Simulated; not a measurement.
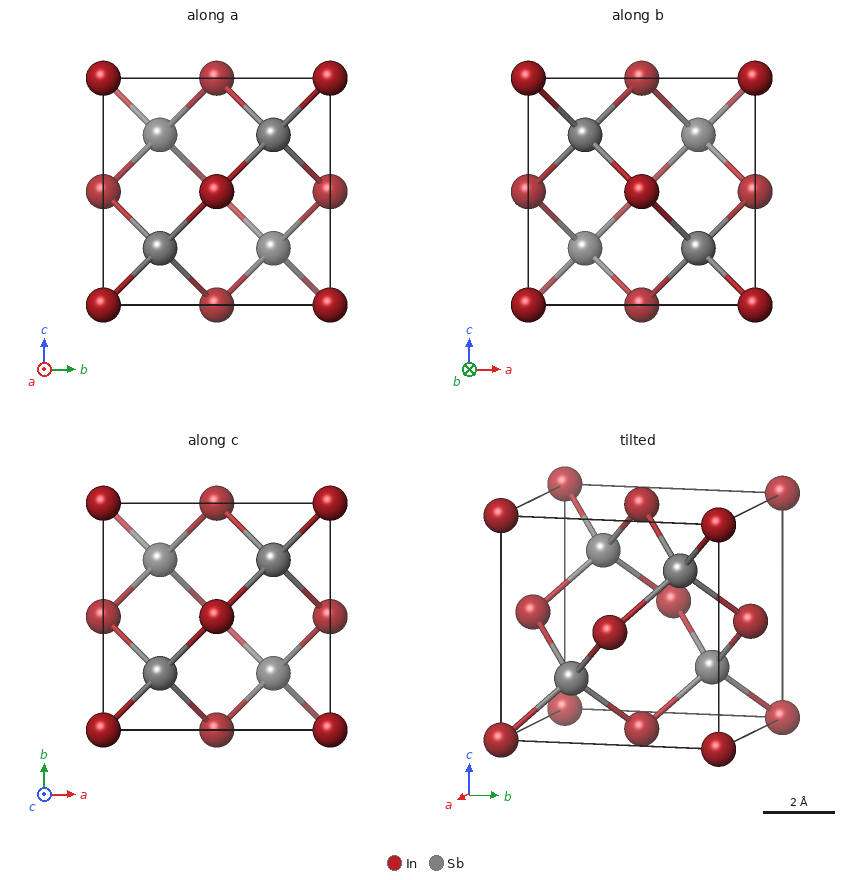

We look at a ball-and-stick model of the crystal along the a axis, along the b axis, along the c axis and slightly off an axis. Thin lines show the conventional unit cell, with boundary atoms drawn in all their periodic places.

Lattice parameters: a = 6.4711 Å, b = 6.4711 Å, c = 6.4711 Å, α = 90.000°, β = 90.000°, γ = 90.000°.

Question: Convert the drawing into a CIF with its space group and independent sites.

Answer:
```cif
data_structure
_symmetry_space_group_name_H-M 'F -4 3 m'
_symmetry_Int_Tables_number 216
_cell_length_a 6.4711
_cell_length_b 6.4711
_cell_length_c 6.4711
_cell_angle_alpha 90.000
_cell_angle_beta 90.000
_cell_angle_gamma 90.000
_cell_volume 270.98
loop_
_atom_site_label
_atom_site_type_symbol
_atom_site_symmetry_multiplicity
_atom_site_Wyckoff_symbol
_atom_site_fract_x
_atom_site_fract_y
_atom_site_fract_z
_atom_site_occupancy
In1 In 4 a 0.0000 0.0000 0.0000 1
Sb1 Sb 4 d 0.2500 0.2500 0.7500 1
```

The initial geometry was a structure type filled with these elements by a generator (whether the compound takes this form wasn't checked). The cell was then strained or its atoms displaced on purpose. It was the input of a calculation with the program.

Run time: the HSE06 single point behind this (2 atoms in its input) needed 14 s of wall time on 4 threads (processor not recorded). The program was a development build.
